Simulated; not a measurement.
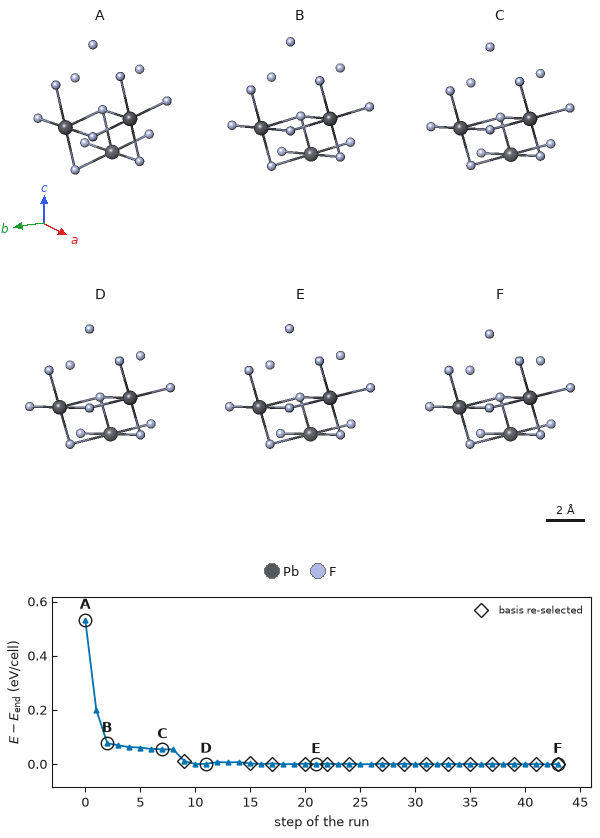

Frames of a relaxation of crystalline PbF2 (built on the CdI2 type), marked on the history of the run. Style: ball-and-stick. Shown: the atoms within 4.2 Å of the atom that moves most (axes of the cell of the calculation), from a free direction.

All numbers below come from DFT PBEsol, scalar-relativistic, plane waves, PAW. (plane-wave cutoff 420 eV; k-point mesh 12 × 12 × 6; occupations gaussian; smearing width 0.05 eV; no spin polarisation; cell and atoms relaxed; force threshold 0.01 eV/Å; at most 60 steps)

Q: What happens along the run?

A: After 28 accepted moves (43 points after the start) the energy has fallen by 0.532 eV per cell of the calculation. Largest force component: 1.2 eV/Å at the start, 0.0015 eV/Å at the end. Pressure: −2.35 GPa at the start and −0.01 GPa at the end. The SCF was repeated 15 times at an unchanged geometry on a basis and grid sized afresh for the cell, which shifted the energy by 42.7 meV per cell of the calculation at most. The largest moves relative to the cell, 0.17 Å, are those of F atoms. Pb stays in place. Cell: a = b 3.583 → 3.914 Å (+9.2 %), c 5.780 → 4.641 Å (−19.7 %). Volume −4.2 %. Some distances before and after: F–Pb 2.530 → 2.470 Å. Bond angles that change, for instance: F–Pb–F 90.2° → 104.8°, Pb–F–Pb 90.2° → 104.8°, F–Pb–F 89.8° → 75.2°. The space group stays P-3m1 (No. 164). Energy changes below include the shifts from bases selected anew. From step 0 to 2: F atoms move most (0.30 Å), volume +9.6 %, energy −0.455 eV per cell of the calculation. From step 2 to 7: volume −5.1 %, energy −22.7 meV per cell of the calculation. From step 7 to 11: volume −1.8 %, energy −53.7 meV per cell of the calculation. From step 11 to 21: volume +0.6 %, energy −1.3 meV per cell of the calculation. From step 21 to 43: F atoms move most (0.07 Å), volume −6.8 %, energy +0.4 meV per cell of the calculation.

```csv
step,"E − E(0), meV/atom","largest force component, eV/Å","pressure, GPa","volume, Å³/atom",note
0,0.00,1.1833,-2.35,21.424,
1,-110.56,0.0867,3.52,21.473,
2,-151.69,0.1467,-0.33,23.483,
3,-154.32,0.0530,-0.48,23.702,
4,-156.56,0.0119,0.06,23.176,
5,-157.12,0.0067,-0.01,23.026,
6,-158.81,0.0056,0.00,22.461,
7,-159.26,0.0026,0.00,22.288,
8,-159.41,0.0004,0.00,22.231,
9,-173.63,0.0021,0.93,22.231,"same geometry, new basis"
10,-177.42,0.0118,0.01,21.667,
12,-175.00,0.0129,-0.01,22.782,
13,-175.34,0.0030,0.01,22.687,
15,-176.69,0.0017,0.04,22.780,"same geometry, new basis"
17,-176.78,0.0023,-0.03,22.552,"same geometry, new basis"
19,-177.48,0.0003,0.00,22.280,
20,-176.88,0.0005,-0.02,22.280,"same geometry, new basis"
22,-176.95,0.0014,0.00,22.015,"same geometry, new basis"
24,-177.04,0.0013,-0.01,21.754,"same geometry, new basis"
26,-177.53,0.0002,0.01,21.578,
27,-177.11,0.0002,-0.03,21.578,"same geometry, new basis"
29,-177.16,0.0009,-0.03,21.429,"same geometry, new basis"
31,-177.19,0.0008,-0.04,21.295,"same geometry, new basis"
33,-177.24,0.0018,-0.01,21.109,"same geometry, new basis"
34,-177.52,0.0011,-0.01,21.016,
36,-177.73,0.0000,0.02,20.852,
38,-177.58,0.0006,0.00,20.767,
40,-177.66,0.0006,-0.02,20.664,
41,-177.37,0.0006,-0.03,20.664,"same geometry, new basis"
43,-177.43,0.0015,-0.01,20.527,"same geometry, new basis"
```

Limits of the set-up: without a dispersion correction the spacing of layers or molecules that only dispersion holds together is unreliable.

Cost: the PBEsol cell relaxation behind this (3 atoms in its input) took 75 s (wall time) on 4 threads of Arm Neoverse V2, with a peak memory of 0.44 GiB. Command: `dft run input.yaml --threads 4 --pin off --max-ram 8192MiB --backend cpu --events-out ev --progress --plain --runs-dir out`. The host was shared, so the time is rough. The program was a development build.
